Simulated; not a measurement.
Consider Cu2Sb.

The calculation's input:

```
crystal:
  lattice:
    - [-1.8881773493, 1.8881773493, 3.8111086621]
    - [1.8881773493, -1.8881773493, 3.8111086621]
    - [1.8881773493, 1.8881773493, -3.8111086621]
  atoms:
    - { symbol: Cu, position: [0.75, 0.25, 0.5] }
    - { symbol: Cu, position: [0.25, 0.75, 0.5] }
    - { symbol: Sb, position: [0.0, 0.0, 0.0] }
basis:
  ecutwfc: 420
kpoints:
  mp_grid: { grid: [18, 18, 18] }
hamiltonian:
  xc: pbe
scf:
  occupations: { method: gaussian, width: 0.1 }
output:
  forces: true
  stress: true
  eigenvalues: true
  write_density: true
  write_potential: true
  elf: true
  volumetric_format: npy
relax:
  adjacent_minimum: "off"
  f_tol: 0.01
  max_steps: 80
  cell: { stress_tol: 0.05 }
```

Run with:

```sh
dft run input.yaml --threads 1 --pin off --max-ram 2560MiB --backend cpu --events-out ev --progress --plain --runs-dir out
```

Below, planes, directions and counts refer to the conventional cell (a = 3.85 Å, b = 3.85 Å, c = 7.36 Å, α = 90.00°, β = 90.00°, γ = 90.00°).

The fields are those of the relaxed geometry.

Space group I4/mmm; started from the tetragonal zirconia_137 prototype, which need not be the ambient phase; computed without spin polarisation.

The calculation used DFT PBE, scalar-relativistic, plane waves, PAW.

**Predict the valence pseudo-density and electron localisation function between the atoms.**

Cu–Sb (2.67 Å): the density is about 0.33 e/Å³ at the midpoint; the ELF is about 0.45 at the midpoint.

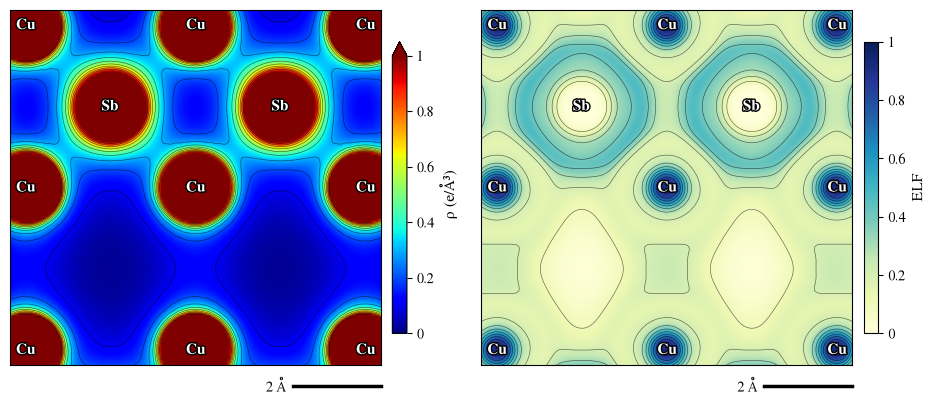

Computed valence pseudo-density and electron localisation function on the (010) plane of the conventional cell, in this order. 

The density is the valence pseudo-density of a PAW calculation; it isn't the true density close to the nuclei.

Cost: the PBE cell relaxation behind this (3 atoms in its input) took 2.8 min of wall time on one thread of Intel Xeon 6975P-C (Granite Rapids), with a peak memory of 0.9 GiB. The host was shared with other jobs. The program was a development build.
